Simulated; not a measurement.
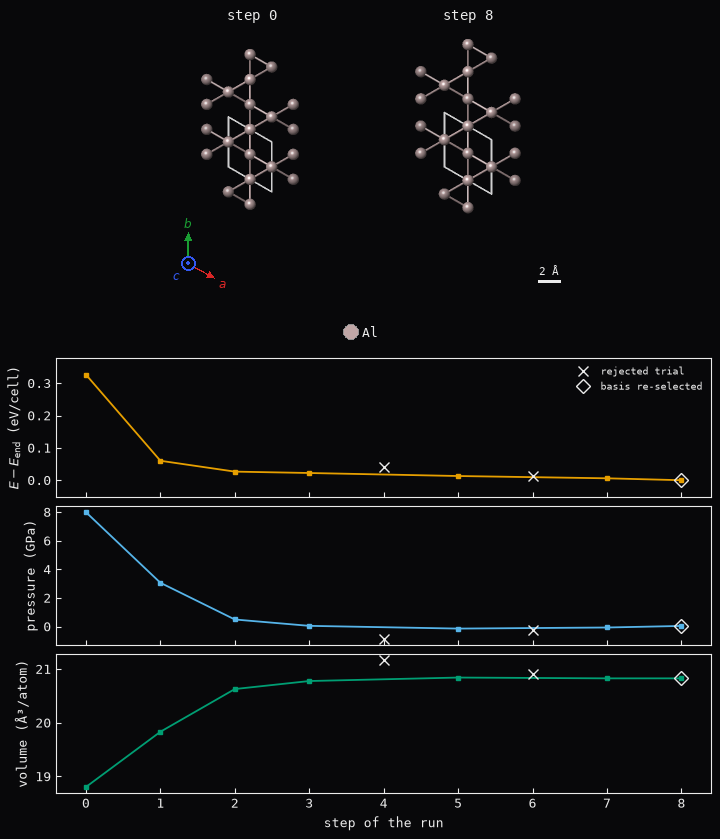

First and last geometry of a relaxation of crystalline Al (a generated structure, set up in P6_222) (coarse preliminary run), with the history of the run. The picture is a ball-and-stick view of the cell of the calculation, repeated 1 × 2 × 1 with one cell outlined, seen along the c axis.

Theory: DFT PBE, scalar-relativistic, plane waves, PAW.

The input:
```yaml
crystal:
  lattice:
    - [4.63161805, 0.0, 0.0]
    - [-2.31580903, 4.01109889, 0.0]
    - [0.0, 0.0, 3.03643095]
  atoms:
    - { symbol: Al, position: [0.5, 0.5, 0.33333333] }
    - { symbol: Al, position: [0.5, 0.0, 0.0] }
    - { symbol: Al, position: [0.0, 0.5, 0.66666667] }
basis:
  ecutwfc: 420
kpoints:
  mp_grid: { grid: [6, 6, 6] }
hamiltonian:
  xc: pbe
scf:
  occupations: { method: gaussian, width: 0.1 }
  lower_state_search: "off"
output:
  forces: true
  stress: true
  eigenvalues: true
relax:
  adjacent_minimum: "off"
  f_tol: 0.04
  max_steps: 70
  cell: { stress_tol: 0.4 }
```

Command:
```bash
dft run input.yaml --threads 1 --pin off --max-ram 2560MiB --backend cpu --events-out ev --progress --plain --runs-dir out
```

Q: What do the curves and the structures tell?

A: It converged. No atom moves by more than 0.005 Å relative to the cell. The drawn cell changes as follows: a = b 4.632 → 5.044 Å (+8.9 %), c 3.036 → 2.835 Å (−6.6 %); the volume changes by +10.8 %. Near-neighbour distances that change, for instance: Al1–Al1 3.036 → 2.835 Å, Al1–Al2 2.527 → 2.693 Å. Bond angles that change, for instance: Al2–Al1–Al2 132.8° → 138.9°, Al2–Al1–Al3 75.0° → 71.6°. The space group stays P6_222 (No. 180). The energy falls by 0.327 eV per cell of the calculation in 5 accepted moves (8 points after the start). All forces vanish by symmetry, so only the cell relaxes. The pressure goes from 7.99 to 0.04 GPa. The line search rejected the trial steps at points 4, 6 of the run, counted from 0. At 1 point the geometry stayed and the basis and grid were re-selected for the new cell (energy shift of 5.9 meV per cell of the calculation at most each time). Cost: 16 s on 1 thread of Arm Neoverse V2, on a shared host, peak memory 0.3 GiB.

| step | E − E(0), meV/atom | pressure, GPa | volume, Å³/atom | note |
| --- | --- | --- | --- | --- |
| 0 | 0.00 | 7.99 | 18.803 |  |
| 1 | -88.80 | 3.06 | 19.832 |  |
| 2 | -99.99 | 0.49 | 20.628 |  |
| 3 | -101.42 | 0.05 | 20.778 |  |
| 4 | -95.16 | -0.86 | 21.164 | rejected |
| 5 | -104.52 | -0.14 | 20.842 |  |
| 6 | -104.42 | -0.27 | 20.905 | rejected |
| 7 | -106.89 | -0.07 | 20.827 |  |
| 8 | -108.86 | 0.04 | 20.827 | same geometry, new basis |
